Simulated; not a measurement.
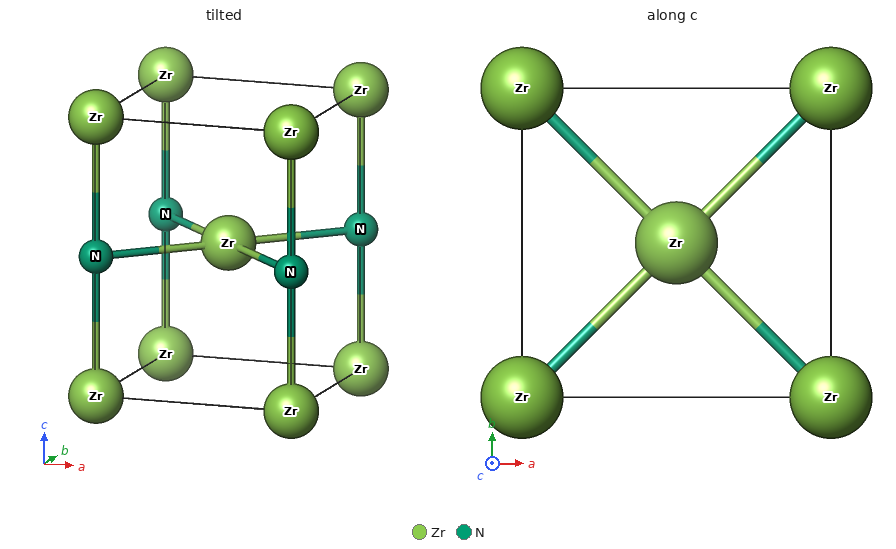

Ball-and-stick representation of a periodic structure, projected slightly off an axis and along the c axis. The parallelepiped is the conventional unit cell. Cell: a = 3.27 Å, b = 3.27 Å, c = 4.50 Å, α = 90.00°, β = 90.00°, γ = 90.00°.

It goes back to a structure type filled with these elements by a generator (whether the compound takes this form wasn't checked). Earlier steps of the study may have refined or changed the cell and positions. It was run through an electronic-structure code as a DFT input.

Q: Characterise what is shown.

A: The formula is Zr2N. It is primitive tetragonal, space group P4/mmm (No. 123). It has 3 atoms to the cell (2 Zr, 1 N). Around each N lie six Zr in an octahedral arrangement at about 2.3 Å. Zr takes two kinds of site: 1a with two N in a linear arrangement at about 2.3 Å; 1d with four N in a square planar arrangement at about 2.3 Å. Some metal-metal contacts may not be counted. The bonds build a three-dimensional framework.

Calculation details: unnamed code, DFT r2SCAN, scalar-relativistic, plane waves, PAW; 500 eV cutoff, Brillouin-zone sampling on a 14×14×10 mesh, Gaussian smearing of 0.1 eV, no spin polarisation.

Q: How large a gap does the method give, if there is one?

A: No gap: in this calculation bands cross the Fermi level.

Q: What charge does Bader's analysis assign to each element?

A: Zr +0.63 to +1.38 e; N -2.01 e.

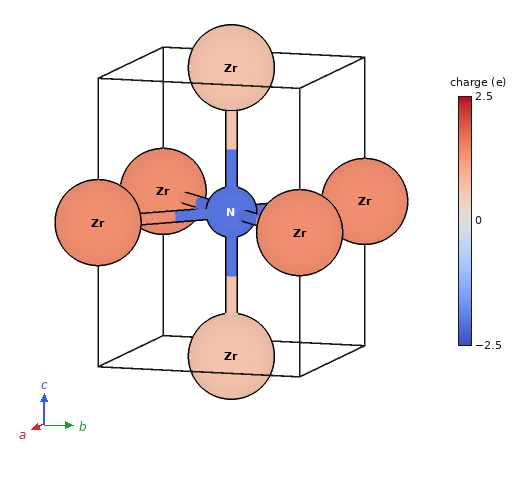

The atoms coloured by those charges. The run's cell of 3 atoms is drawn, so axes and origin can differ from the first picture.

Q: Does the calculation find this structure at rest?

A: No. All forces vanish to within 0.01 eV/Å. The pressure is -0.5 GPa, so the cell would contract. The stress isn't hydrostatic: its largest component is 1.3 GPa in size.

Timing: the r2SCAN single point behind this (3 atoms in its input) took 65 s (wall time) on one thread of Arm Neoverse V2, with a peak memory of 0.6 GiB. Command: `dft run input.yaml --threads 1 --pin off --max-ram 3072MiB --backend cpu --events-out ev --progress --plain --runs-dir out`. The host was shared, so the time is rough. The program was a development build.
